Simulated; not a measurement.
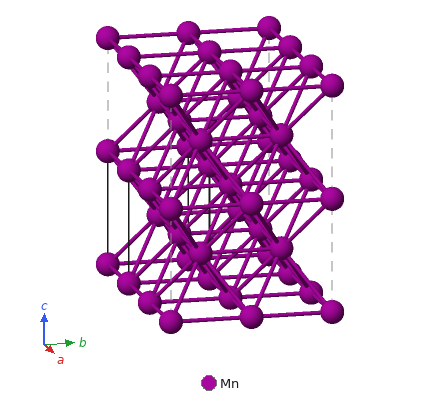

Mn (I4/mmm, No. 139): coordinates from a relaxation at fixed volume with the program, DFT r2SCAN, scalar-relativistic, plane waves, PAW; the starting structure was generated, so it need not be a known form of this composition.

```
Mn
1.0
     2.64885    0.00000    0.00000
     0.00000    2.64885    0.00000
     0.00000    0.00000    3.70146
Mn
2
Direct
  0.00000 0.00000 0.00000
  0.50000 0.50000 0.50000
```

Q: What will an iDPC-like image along [100] show? Simulated as the projected potential of neutral atoms (B = 0.5 Å²) blurred by a 0.96 Å probe, the thin-sample limit of integrated differential phase contrast.

A: The columns repeat on a centred rectangular net of 2.65 × 3.70 Å (plane group c2mm). All columns are alike (Mn). The shortest distance between visible columns is 2.28 Å in projection. Along the beam the structure repeats every 2.65 Å (by the cell; the image doesn't show it).

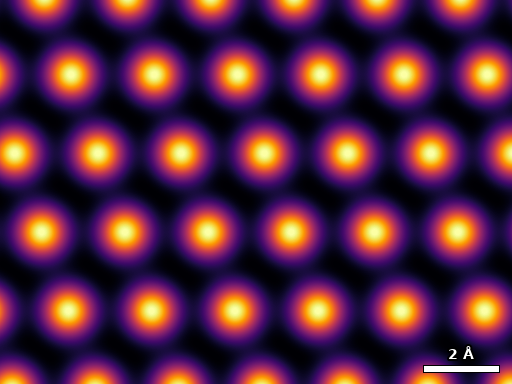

The simulated image.

Run time: the r2SCAN fixed-volume relaxation behind this (2 atoms in its input) needed 42 s of wall time on 2 threads (processor not recorded). The program was a development build.
